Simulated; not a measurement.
## Geometry relaxation of W

System: W (Fd-3m, 2 atoms in the cell).
Method: DFT, PBE, all-electron LAPW, scalar-relativistic, no spin polarisation.

It belongs to a series of runs on one base structure; here: diamond relaxed under pressure, LAPW.

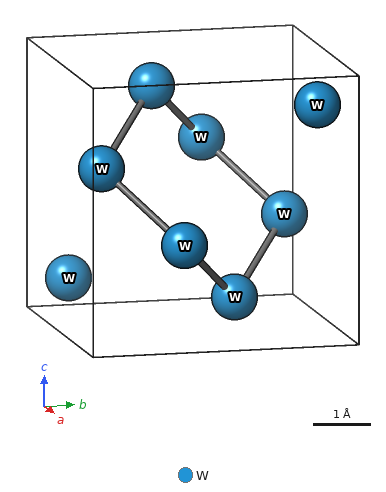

Fig. 1: The structure as given in the input (ball-and-stick view of the cell 4 times as large as that of the calculation, set on its symmetry axes, seen slightly off an axis).

The input
```yaml
crystal:
  lattice:
    - [0.0, 2.4317772154, 2.4317772154]
    - [2.4317772154, 0.0, 2.4317772154]
    - [2.4317772154, 2.4317772154, 0.0]
  atoms:
    - { symbol: W, position: [-0.125, -0.125, -0.125] }
    - { symbol: W, position: [0.125, 0.125, 0.125] }
kpoints:
  mp_grid: { grid: [14, 14, 14] }
scf:
  occupations: { method: fermi_dirac, width: 0.1 }
hamiltonian:
  xc: pbe
  pseudopotentials: { kind: all_electron, lapw: { basis_error: 0.0005 } }
output:
  forces: true
  stress: true
  eigenvalues: true
relax:
  f_tol: 0.005
  max_steps: 12
  cell: { p_target: 190.0, stress_tol: 0.095 }
```

Command:
```bash
dft run input.yaml --threads 1 --pin off --max-ram 3584MiB --backend cpu --events-out ev --progress --plain --runs-dir out
```

Log
```
The last accepted step is kept in [file] (removed where the run ends without a failure and the disk answers)
LAPW: plane waves up to 13.144 Å⁻¹, error target 5.0e-4 eV per atom; small_component_spin mean_spin; W in spheres of 1.021 Å, 46 of its electrons in bands, Dirac shells [] (how accurate: hamiltonian.pseudopotentials.lapw.basis_error, Limitations)
Engine: dft, x86_64-unknown-linux-gnu
Pseudopotentials: kind: all_electron
Pseudopotential: W, LAPW, valence charge 46, lapw/all_electron/scalar/gaussian/W, Koelling and Harmon's equation, gaussian nucleus
Functional definition: PBE
  parameter kappa = 0.804
  parameter beta = 0.06672455060314922
  exchange = pbe_x(kappa = kappa, mu = beta*pi^2/3)
  correlation = pbe_c(beta = beta)
Crystal: 2 atoms, lattice volume = 28.761 Å³
Basis set: ecut = 658.1862711006441 eV, 1067 PW (Γ), exchange–correlation at level 2
Bands: 56, of which v1, the nominal top of the filled ones, is band 46 counted from 1 (45 counted from 0)
Symmetry: 48 space group operations
Space group: Fd-3m (ITA 227), of the structure as read, at distance tolerance 3.1e-5 Å
k-points: 104 of 2744
Non-local potential: W, projectors of the file, none
Initial density: superposition of atomic densities (chi_scale 0.1, normalization cell)
Initial wavefunctions: plane waves of lowest kinetic energy (no species holds an atomic orbital)
Functional: x = pbe(κ = 0.804, μ = 0.2195149727645171), c = pbe(β = 0.06672455060314922)
iter 1 solved again at ethr=2.06e-3 eV; its pass at ethr=1.00e-1 eV (dr2=1.89e0 eV) is discarded
SCF iter   1: F=—  HF=-878392.201012 eV  |F-HF|=—  |Δ(HF+E_count)|=         —  Δρ=7.27e-2  dr2=1.89e0  ethr=2.06e-3  ⟨swp⟩=2.0  Hψ=36684  notcnv=0
preconditioner: auto → LDOS  [metal: Δε(μ)=0.023 eV  Ē_g=33.386 eV  σ=0.100 eV  W_gap=0.06  n_scr=14 (ndim 8)  ℏωp=49.9 eV  f_vac=0.015  D(μ)=1.17/eV (n_scr^D=14)  β→1.0]
iter 2 solved again at ethr=3.66e-5 eV; its pass at ethr=2.06e-3 eV (dr2=3.36e-2 eV) is discarded
SCF iter   2: F=—  HF=-878391.587329 eV  |F-HF|=—  |Δ(HF+E_count)|=   6.14e-1  Δρ=1.39e-2  dr2=3.36e-2  ethr=3.66e-5  ⟨swp⟩=2.0  Hψ=29647  notcnv=0
SCF iter   3: F=—  HF=-878391.646260 eV  |F-HF|=—  |Δ(HF+E_count)|=   5.89e-2  Δρ=3.17e-3  dr2=1.82e-3  ethr=3.65e-5  ⟨swp⟩=3.0  Hψ=19136  notcnv=0
SCF iter   4: F=—  HF=-878391.437671 eV  |F-HF|=—  |Δ(HF+E_count)|=   2.09e-1  Δρ=2.54e-3  dr2=5.07e-4  ethr=1.98e-6  ⟨swp⟩=3.0  Hψ=18928  notcnv=0
SCF iter   5: F=—  HF=-878391.438362 eV  |F-HF|=—  |Δ(HF+E_count)|=         —  Δρ=2.14e-4  dr2=4.01e-6  ethr=5.51e-7  ⟨swp⟩=3.0  Hψ=16868  notcnv=0
the basis was enlarged: its passes take 360.1 KiB over the memory plan, 1 of 1 planned eigensolver slots
SCF iter   6: F=-878391.438367 eV  HF=-878391.438367 eV  |F-HF|=5.86e-8  |Δ(HF+E_count)|=   5.07e-6  Δρ=3.06e-5  dr2=6.43e-8  ethr=4.35e-9  ⟨swp⟩=3.0  Hψ=17184  notcnv=0
SCF 1 converged in 6 iterations: F = -878391.438367 eV  dr2 = 6.43e-8
relax step   1: F+E_penalty+E_count = -878391.43836727 eV  Δ(F+E_penalty+E_count) = +0.000e0 eV  max|allowed force component| = 2.961e-16 eV/Å  Δτ_max = 0.0000 Å  P = +189.456 GPa  Ω = 28.761 Å³  (6 SCF iters, accepted)
Crystal: 2 atoms, lattice volume = 28.694 Å³
Basis set: ecut = 659.2103793985186 eV, 1067 PW (Γ), exchange–correlation at level 2
Initial density: handed on by an earlier stage of this run
Initial wavefunctions: those handed on with the density
iter 1 solved again at ethr=6.53e-9 eV; its pass at ethr=1.00e-1 eV (dr2=6.00e-6 eV) is discarded
SCF iter   1: F=—  HF=-878391.358780 eV  |F-HF|=—  |Δ(HF+E_count)|=         —  Δρ=1.15e-4  dr2=4.40e-6  ethr=6.53e-9  ⟨swp⟩=4.9  Hψ=30343  notcnv=0
preconditioner: auto → LDOS  [metal: Δε(μ)=0.030 eV  Ē_g=33.217 eV  σ=0.100 eV  W_gap=0.07  n_scr=14 (ndim 8)  ℏωp=50.0 eV  f_vac=0.116  D(μ)=1.15/eV (n_scr^D=14)  β→1.0]
iter 2 solved again at ethr=2.35e-10 eV; its pass at ethr=4.78e-9 eV (dr2=2.16e-7 eV) is discarded
SCF iter   2: F=—  HF=-878391.358779 eV  |F-HF|=—  |Δ(HF+E_count)|=   5.65e-7  Δρ=2.43e-5  dr2=2.16e-7  ethr=2.35e-10  ⟨swp⟩=2.0  Hψ=28133  notcnv=0
SCF iter   3: F=—  HF=-878391.358780 eV  |F-HF|=—  |Δ(HF+E_count)|=   2.11e-7  Δρ=6.29e-6  dr2=7.49e-9  ethr=2.35e-10  ⟨swp⟩=3.0  Hψ=17109  notcnv=0
SCF iter   4: F=-878391.358779 eV  HF=-878391.358779 eV  |F-HF|=1.16e-10  |Δ(HF+E_count)|=   6.62e-7  Δρ=1.77e-6  dr2=5.03e-10  ethr=2.19e-11 (applied; sched 8.14e-12)  ⟨swp⟩=3.0  Hψ=18126  notcnv=0
SCF 2 converged in 4 iterations: F = -878391.358779 eV  dr2 = 5.03e-10
relax step   2: F+E_penalty+E_count = -878391.35877895 eV  Δ(F+E_penalty+E_count) = +7.959e-2 eV  max|allowed force component| = 8.882e-16 eV/Å  Δτ_max = 0.0000 Å  P = +191.214 GPa  Ω = 28.694 Å³  (4 SCF iters, rejected (line search))
Crystal: 2 atoms, lattice volume = 28.740 Å³
Basis set: ecut = 658.5034266513089 eV, 1067 PW (Γ), exchange–correlation at level 2
iter 1 solved again at ethr=3.18e-9 eV; its pass at ethr=1.00e-1 eV (dr2=2.92e-6 eV) is discarded
SCF iter   1: F=—  HF=-878391.413766 eV  |F-HF|=—  |Δ(HF+E_count)|=         —  Δρ=7.02e-5  dr2=1.84e-6  ethr=3.18e-9  ⟨swp⟩=5.0  Hψ=30462  notcnv=0
preconditioner: auto → LDOS  [metal: Δε(μ)=0.027 eV  Ē_g=33.202 eV  σ=0.100 eV  W_gap=0.07  n_scr=14 (ndim 8)  ℏωp=49.9 eV  f_vac=0.118  D(μ)=1.15/eV (n_scr^D=14)  β→1.0]
iter 2 solved again at ethr=9.08e-11 eV; its pass at ethr=2.00e-9 eV (dr2=8.36e-8 eV) is discarded
SCF iter   2: F=—  HF=-878391.413765 eV  |F-HF|=—  |Δ(HF+E_count)|=   2.70e-7  Δρ=1.52e-5  dr2=8.36e-8  ethr=9.08e-11  ⟨swp⟩=2.0  Hψ=28545  notcnv=0
SCF iter   3: F=—  HF=-878391.413765 eV  |F-HF|=—  |Δ(HF+E_count)|=   9.43e-9  Δρ=6.14e-6  dr2=1.06e-8  ethr=9.08e-11  ⟨swp⟩=3.0  Hψ=17582  notcnv=0
SCF iter   4: F=-878391.413765 eV  HF=-878391.413765 eV  |F-HF|=1.22e-8  |Δ(HF+E_count)|=   2.97e-7  Δρ=1.78e-6  dr2=7.52e-10  ethr=1.96e-11 (applied; sched 1.15e-11)  ⟨swp⟩=2.6  Hψ=16267  notcnv=0
SCF 3 converged in 4 iterations: F = -878391.413765 eV  dr2 = 7.52e-10
relax step   3: F+E_penalty+E_count = -878391.41376518 eV  Δ(F+E_penalty+E_count) = +2.460e-2 eV  max|allowed force component| = 1.480e-15 eV/Å  Δτ_max = 0.0000 Å  P = +189.999 GPa  Ω = 28.740 Å³  (4 SCF iters, accepted)
iter 1 solved again at ethr=1.00e-12 eV; its pass at ethr=1.00e-1 eV (dr2=7.59e-10 eV) is discarded
SCF iter   1: F=—  HF=-878391.413765 eV  |F-HF|=—  |Δ(HF+E_count)|=         —  Δρ=1.73e-6  dr2=7.60e-10  ethr=1.58e-11 (applied; sched 1.00e-12)  ⟨swp⟩=3.0  Hψ=26400  notcnv=0
preconditioner: auto → LDOS  [metal: Δε(μ)=0.027 eV  Ē_g=33.203 eV  σ=0.100 eV  W_gap=0.07  n_scr=14 (ndim 8)  ℏωp=49.9 eV  f_vac=0.118  D(μ)=1.15/eV (n_scr^D=14)  β→1.0]
SCF iter   2: F=-878391.413765 eV  HF=-878391.413765 eV  |F-HF|=3.99e-8  |Δ(HF+E_count)|=  2.33e-10  Δρ=5.43e-7  dr2=1.22e-10  ethr=1.96e-11 (applied; sched 1.00e-12)  ⟨swp⟩=2.0  Hψ=16170  notcnv=0
SCF 4 converged in 2 iterations: F = -878391.413765 eV  dr2 = 1.22e-10
relax step   4: F+E_penalty+E_count = -878391.41376514 eV  Δ(F+E_penalty+E_count) = +4.051e-8 eV  max|allowed force component| = 1.702e-15 eV/Å  Δτ_max = 0.0000 Å  P = +189.998 GPa  Ω = 28.740 Å³  stress off target by 1.66e-3 GPa  SCF on the basis re-selected at this cell (its energy is not comparable with the rows above)  (2 SCF iters)
```

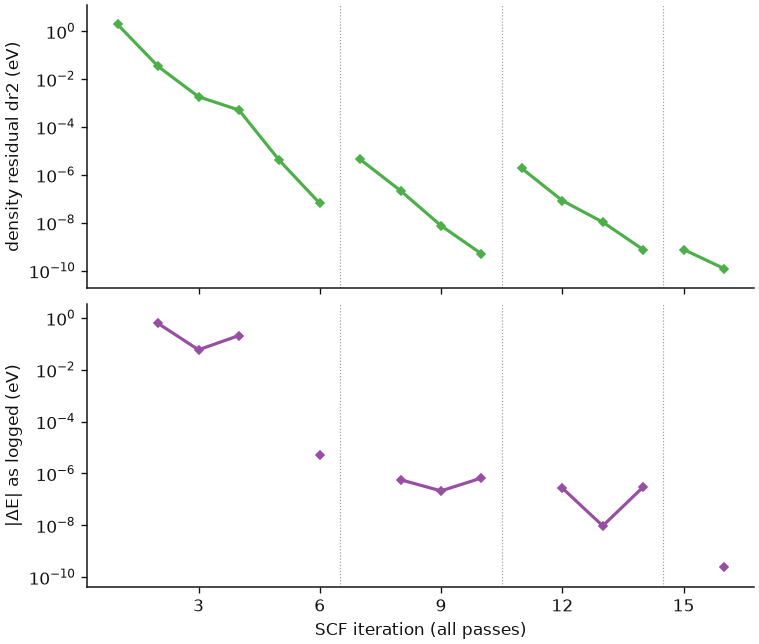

Fig. 2: Convergence of the self-consistent field: density residual dr2 and size of the energy change against the SCF iteration. The dotted lines part the SCF passes of the relaxation: geometry steps, rejected trials and re-solves on a re-selected basis. The passes take 6, 4, 4 and 2 iterations.

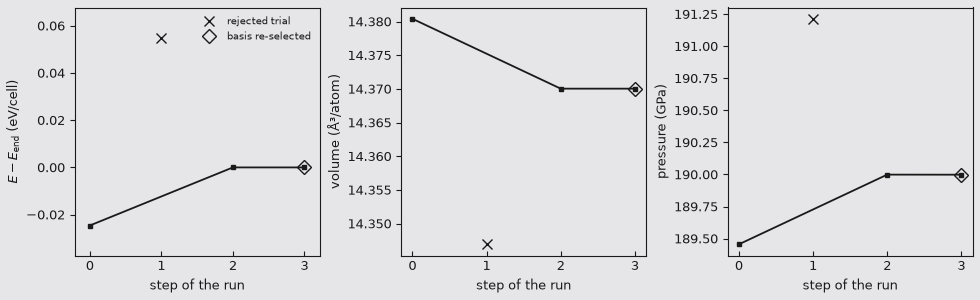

Fig. 3: Progress of the relaxation, step by step (the first geometry is step 0 here and step 1 in the log). No atom moves by more than 0.005 Å relative to the cell. Cell: a = b = c 4.864 → 4.862 Å (0.0 %). Volume −0.1 %. The space group stays Fd-3m (No. 227). After 2 geometry steps the energy has risen by 24.6 meV per cell of the calculation. All forces vanish by symmetry, so only the cell relaxes. Pressure: 189.46 GPa at the start and 190.00 GPa at the end. The line search rejected the trial step at point 1 (counted from 0) and went back. A last SCF at the same geometry on a re-selected plane-wave basis shifts the energy by next to nothing (0.0 meV per cell of the calculation).

```
basis re-selected at this cell: Δ(F+E_penalty+E_count) = +4.051e-8 eV, ΔP = -0.001 GPa vs the last step (what re-selecting the basis moved, after the strain that the cell walked since its last selection, with what the two solves' SCF thresholds leave and, on support functions, any second-order correction that the steps lacked; it is no measure of the basis error at this ecutwfc). This SCF's stress stands 1.66e-3 GPa from its target on what of the cell is left free (relax.cell.stress_tol is 9.50e-2 GPa) and its largest allowed force component is 1.70e-15 eV/Å (relax.f_tol is 5.00e-3 eV/Å): within both
SCF converged after 2 iterations
Free energy (F): -878391.413765 eV
Harris-Foulkes:  -878391.413765 eV  (|F-HF|=3.99e-8)
Internal energy: -878391.375550 eV  (E = F + TS)
E sigma→0 (E₀):  -878391.394657 eV
Entropy (-TS):   -0.038215 eV (-19.108 meV/atom)
Fermi energy:    31.779331 eV
--- Per-component energies (eV) ---
  E_band       = -10522.462307
  E_kinetic    = 983855.522710
  E_xc         = -17683.572248
  E_electrostatic = -1844563.326012  (all electrons and nuclei)
  E_smearing   = -0.038215  (= −TS)
  E_closure    = 0.000000  (closes the sum)
  E_atoms      = -878381.577246  (free atoms, spherical and without spin; not in F)
  Σ components = -878391.413765   (vs F -878391.413765, Δ=0.00e0)
  Basis errors (estimates in eV, not in F): energy 2.0e-4 per atom: plane waves 1.8e-4 (1.1e-4 summed), levels above the bands 1.3e-76, relativity 4.9e-8, radial functions 1.8e-5, core shells 3.2e-11; eigenvalues (radial functions only) 1.0e-7; not estimated: angular momenta, meshes, grids; target (lapw.basis_error) 5.0e-4; muffin-tin radii W 1.021 Å
--- Forces (eV/Å), atoms counted from 1 ---
  atom   1  W      0.00000000     0.00000000     0.00000000
  atom   2  W     -0.00000000    -0.00000000    -0.00000000
  max |Σ_I F_I| component: 2.96e-16 eV/Å
--- Stress (GPa, compression-positive) ---
      189.998335       0.000000       0.000000
        0.000000     189.998335       0.000000
        0.000000       0.000000     189.998335
  P = ⅓ Tr σ = 189.9983 GPa (1899.983 kbar)
--- Band table (eV; the first three rows and the last of 104) ---
  k-point 0: bands = ["-531.0673", "-531.0672", "-385.0841", "-385.0841", "-385.0841", "-385.0840", "-385.0840", "-385.0840", "-200.1502", "-200.1502", "-200.1495", "-200.1495", "-200.1304", "-200.1304", "-200.1304", "-200.1286", "-200.1286", "-200.1286", "-42.5451", "-40.4406", "-7.9848", "-7.9848", "-7.9848", "-4.6844", "-4.6844", "-4.6844", "4.4055", "4.4798", "4.4798", "4.4798", "4.5635", "4.5635", "4.5635", "4.7136", "4.7136", "4.7136", "4.7689", "4.7689", "4.7689", "4.8381", "23.1282", "26.6937", "26.6937", "29.6636", "29.6636", "29.6636", "34.2317", "34.2317", "34.2317", "40.9173", "40.9173", "43.6204", "45.9087", "45.9087", "45.9087", "48.1671"]
  k-point 1: bands = ["-531.0673", "-531.0672", "-385.0841", "-385.0841", "-385.0841", "-385.0840", "-385.0840", "-385.0840", "-200.1502", "-200.1502", "-200.1495", "-200.1495", "-200.1304", "-200.1304", "-200.1303", "-200.1286", "-200.1286", "-200.1286", "-42.5269", "-40.4622", "-8.0086", "-8.0086", "-7.9864", "-4.6756", "-4.6537", "-4.6537", "4.4078", "4.4792", "4.4792", "4.4800", "4.5629", "4.5673", "4.5673", "4.7103", "4.7103", "4.7127", "4.7677", "4.7677", "4.7687", "4.8363", "23.2902", "26.6230", "26.6230", "29.6170", "29.8276", "29.8276", "33.8524", "34.1567", "34.1567", "40.8685", "40.8685", "43.4170", "45.9737", "45.9737", "46.6227", "48.5801"]
  k-point 2: bands = ["-531.0673", "-531.0672", "-385.0841", "-385.0841", "-385.0841", "-385.0840", "-385.0840", "-385.0840", "-200.1501", "-200.1501", "-200.1496", "-200.1496", "-200.1304", "-200.1304", "-200.1303", "-200.1287", "-200.1286", "-200.1286", "-42.4739", "-40.5247", "-8.0729", "-8.0729", "-7.9922", "-4.6486", "-4.5699", "-4.5699", "4.4146", "4.4786", "4.4786", "4.4807", "4.5612", "4.5769", "4.5769", "4.7012", "4.7012", "4.7102", "4.7640", "4.7640", "4.7682", "4.8313", "23.7529", "26.4893", "26.4893", "29.5054", "30.1720", "30.1720", "32.9065", "34.0145", "34.0145", "40.7246", "40.7246", "43.3147", "46.1905", "46.1905", "47.8146", "49.6273"]
  k-point 103: bands = ["-531.0673", "-531.0673", "-385.0841", "-385.0841", "-385.0840", "-385.0840", "-385.0840", "-385.0840", "-200.1499", "-200.1499", "-200.1499", "-200.1499", "-200.1305", "-200.1305", "-200.1295", "-200.1295", "-200.1285", "-200.1285", "-41.5380", "-41.5380", "-8.8486", "-8.8486", "-6.2746", "-6.2746", "-3.5687", "-3.5687", "4.4705", "4.4705", "4.5210", "4.5210", "4.5732", "4.5732", "4.6273", "4.6273", "4.6956", "4.6956", "4.7087", "4.7087", "4.7646", "4.7646", "24.9837", "24.9837", "29.1843", "29.1843", "32.0001", "32.0001", "32.0288", "32.0288", "38.5003", "38.5003", "38.8095", "38.8095", "40.2300", "40.2300", "51.3949", "51.3949"]
--- Relaxed structure (3 steps of the walk, 2 accepted, 1 SCFs on fresh bases) ---
  F+E_penalty+E_count = -878391.41376514 eV   max|allowed force component| = 1.702e-15 eV/Å   (the final SCF, on the basis selected at the relaxed cell)
  cell:  # Å, volume = 28.7401 Å³
    - [3.0572232197373535e-34, 2.431191535434158, 2.431191535434158]
    - [2.431191535434158, 4.331066227961251e-34, 2.431191535434158]
    - [2.431191535434158, 2.431191535434158, 4.84060343125081e-34]
  atoms:
    - { symbol: W, position: [-0.125, -0.125, -0.125] }
    - { symbol: W, position: [0.125, 0.125, 0.125] }
```

Trajectory as extended XYZ (Å, eV, eV/Å), 4 frames, from step=1 to step=4
```
2
Lattice="0.0000 2.4318 2.4318 2.4318 0.0000 2.4318 2.4318 2.4318 0.0000" Properties=species:S:1:pos:R:3:forces:R:3 step=1 energy=-878391.43837 pressure_GPa=189.46
W    -0.6079   -0.6079   -0.6079    0.0000   0.0000   0.0000
W     0.6079    0.6079    0.6079    0.0000   0.0000   0.0000
2
Lattice="0.0000 2.4299 2.4299 2.4299 0.0000 2.4299 2.4299 2.4299 0.0000" Properties=species:S:1:pos:R:3:forces:R:3 step=2 energy=-878391.35878 pressure_GPa=191.21 accepted=F
W    -0.6075   -0.6075   -0.6075    0.0000   0.0000   0.0000
W     0.6075    0.6075    0.6075    0.0000   0.0000   0.0000
2
Lattice="0.0000 2.4312 2.4312 2.4312 0.0000 2.4312 2.4312 2.4312 0.0000" Properties=species:S:1:pos:R:3:forces:R:3 step=3 energy=-878391.41376 pressure_GPa=190.00
W    -0.6078   -0.6078   -0.6078    0.0000   0.0000   0.0000
W     0.6078    0.6078    0.6078    0.0000   0.0000   0.0000
2
Lattice="0.0000 2.4312 2.4312 2.4312 0.0000 2.4312 2.4312 2.4312 0.0000" Properties=species:S:1:pos:R:3:forces:R:3 step=4 energy=-878391.41376 pressure_GPa=190.00
W    -0.6078   -0.6078   -0.6078    0.0000   0.0000   0.0000
W     0.6078    0.6078    0.6078    0.0000   0.0000   0.0000
```

Key numbers

| quantity | value |
| --- | --- |
| outcome | converged |
| space group (tolerance 0.01 Å) | Fd-3m (227) |
| electrons in bands | 92 |
| free energy | −878391.4138 eV |
| Fermi energy | 31.779 eV |
| pressure | 190.00 GPa |
| final volume | 28.74 Å³ |
| largest force (length of the vector) at the end | under 0.001 eV/Å |
| final cell | a = 3.438 Å, b = 3.438 Å, c = 3.438 Å, α = 60.00°, β = 60.00°, γ = 60.00° |
| hardware | 1 thread of AMD EPYC (Zen 5), 64 GiB of memory available, shared host |
| wall time | 1.9 min |
| peak memory | 1 GiB |

Spin–orbit coupling is left out, which matters for W. The cell was relaxed to the target pressure of the input; what is minimised is then the enthalpy E + pV.
